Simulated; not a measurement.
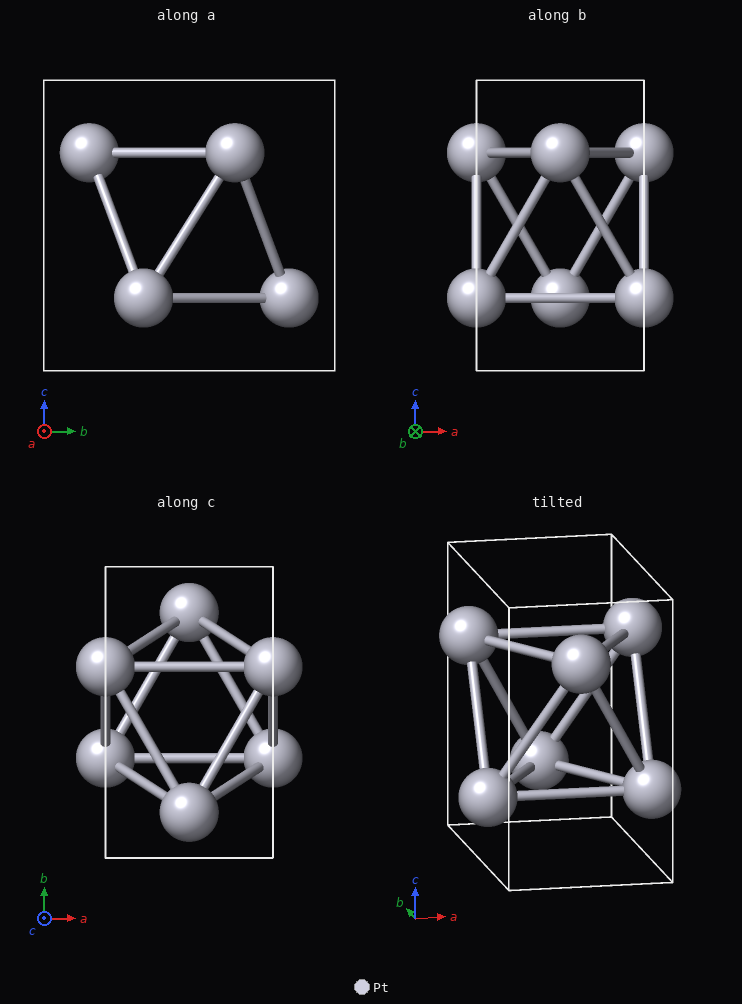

View along the a axis, along the b axis, along the c axis and slightly off an axis, drawn as a ball-and-stick model. The frame is the conventional unit cell; atoms at its boundary are shown with their periodic copies.

Lattice parameters: a = 2.7552 Å, b = 4.7886 Å, c = 4.7781 Å, α = 90.000°, β = 90.000°, γ = 90.000°.

**Set out the cell and atoms as a CIF with its space group and independent sites, with free fractional coordinates to two decimals.**

```cif
data_structure
_symmetry_space_group_name_H-M 'C m c m'
_symmetry_Int_Tables_number 63
_cell_length_a 2.7552
_cell_length_b 4.7886
_cell_length_c 4.7781
_cell_angle_alpha 90.000
_cell_angle_beta 90.000
_cell_angle_gamma 90.000
_cell_volume 63.04
loop_
_atom_site_label
_atom_site_type_symbol
_atom_site_symmetry_multiplicity
_atom_site_Wyckoff_symbol
_atom_site_fract_x
_atom_site_fract_y
_atom_site_fract_z
_atom_site_occupancy
Pt1 Pt 4 c 0.50 0.16 0.75 1
```

The cell started as a structure type filled with this element by a generator (whether the element takes this form wasn't checked). A relaxation with DFT PBE, scalar-relativistic, plane waves, PAW gave the geometry drawn.

Time and hardware: the PBE cell relaxation behind this (2 atoms in its input) took 3.1 min on one thread (processor not recorded). The program was a development build.
